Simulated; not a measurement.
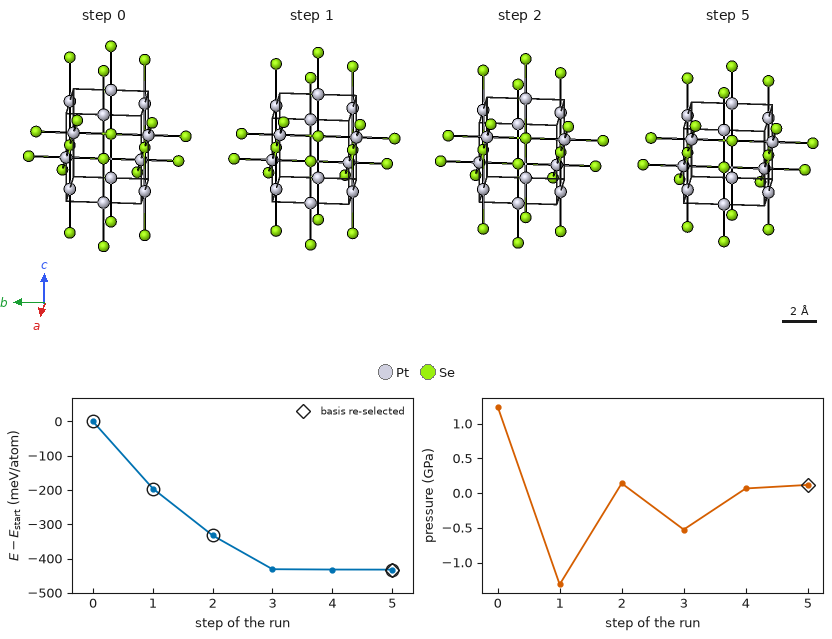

Frames of a relaxation of a crystal of Pt3Se2 (a generated structure, set up in P4/mmm) (coarse preliminary run), marked on the history of the run. The picture is a ball-and-stick view of the cell of the calculation, seen from a free direction.

Theory: DFT PBE, scalar-relativistic, plane waves, PAW. Set-up: plane-wave cutoff 420 eV; k-point mesh 4 × 4 × 4; occupations gaussian; smearing width 0.1 eV; no spin polarisation; cell and atoms relaxed; force threshold 0.04 eV/Å; at most 70 steps.

Describe the path.

Answer. The atoms keep their places relative to the cell (all moves are under 0.005 Å). The volume changes by −1.2 %, with a = b 4.538 → 4.902 Å (+8.0 %), c 5.603 → 4.744 Å (−15.3 %). Among the contacts that change: Pt–Se 2.802 → 2.372 Å, Pt–Se 2.269 → 2.451 Å. The space group stays P4/mmm (No. 123). After 4 accepted moves (5 points after the start) the energy has fallen by 432 meV per atom. All forces vanish by symmetry, so only the cell relaxes. The pressure goes from 1.24 to 0.12 GPa. The SCF was repeated once at an unchanged geometry on a basis and grid sized afresh for the cell, which shifted the energy by 0.2 meV per atom at most. Energy changes below include the shifts from bases selected anew. From step 0 to 1: volume −0.6 %, energy −196 meV per atom. From step 1 to 2: volume −2.9 %, energy −137 meV per atom. From step 2 to 5: volume +2.4 %, energy −99.7 meV per atom.

Time and hardware: the PBE cell relaxation behind this (5 atoms in its input) needed 78 s (wall time) on one thread of Arm Neoverse N1, with a peak memory of 0.41 GiB. Launch command: `dft run input.yaml --threads 1 --pin off --max-ram 2560MiB --backend cpu --events-out ev --progress --plain --runs-dir out`. The host was shared, so the time is rough. The program was a development build.
